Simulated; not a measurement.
LaAg (slab)

Input file:

```
crystal:
  lattice:
    - [3.8306450756, 0.0, 0.0]
    - [0.0, 3.8306450756, 0.0]
    - [0.0, 0.0, 22.7459676134]
  atoms:
    - { symbol: Ag, position: [0.5, 0.5, 0.3736926098] }
    - { symbol: La, position: [0.0, 0.0, 0.4578975366] }
    - { symbol: Ag, position: [0.5, 0.5, 0.5421024634] }
    - { symbol: La, position: [0.0, 0.0, 0.6263073902] }
basis:
  ecutwfc: 420
kpoints:
  mp_grid: { grid: [8, 8, 1] }
hamiltonian:
  xc: pbe
scf:
  occupations: { method: gaussian, width: 0.1 }
output:
  forces: true
  eigenvalues: true
  write_density: true
  write_potential: true
  elf: true
  volumetric_format: npy
relax:
  adjacent_minimum: "off"
  f_tol: 0.03
  max_steps: 70
  constraints: [{ sites: [0, 1] }]
efield:
  axis: 3
  dipole_correction: true
  ramp_width: 0.04
```

Command:

```sh
dft run input.yaml --threads 2 --pin off --max-ram 5632MiB --backend cpu --events-out ev --progress --plain --runs-dir out
```

The fields are those of the relaxed geometry.

Built by placing these elements on a known structure type.

These are results of DFT PBE, scalar-relativistic, plane waves, PAW, not measurements.

### What will maps of the valence pseudo-density and electron localisation function show?

La–Ag (3.21 Å): the density is about 0.17 e/Å³ at the midpoint; the ELF is about 0.20 at the midpoint (no localised pair shows between them).
La–La (3.73 Å): ρ is about 0.06 e/Å³ halfway; the ELF is about 0.05 at the midpoint: no localised pair shows between them.
La–Ag (3.32 Å): ρ at the midpoint is about 0.14 e/Å³; the ELF is about 0.15 at the midpoint; no shared electron pair shows on this line.
La–Ag (3.37 Å): ρ is about 0.13 e/Å³ halfway; the ELF is about 0.15 at the midpoint (no localised pair shows between them).

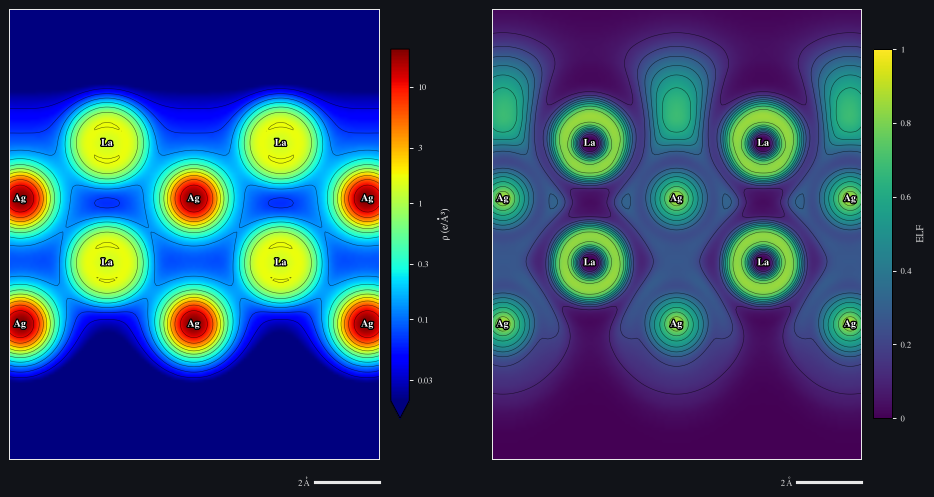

Computed valence pseudo-density and electron localisation function on the (11̄0) plane of the calculation cell, a cut from vacuum to vacuum, in this order. 

Core electrons are frozen (PAW), and the valence fields are smoothed inside the atomic spheres.

Cost: the PBE relaxation behind this (4 atoms in its input) took 49 s of wall time on 2 threads of Arm Neoverse V1, with a peak memory of 0.58 GiB. The host was shared, so the time is rough. The program was a development build.
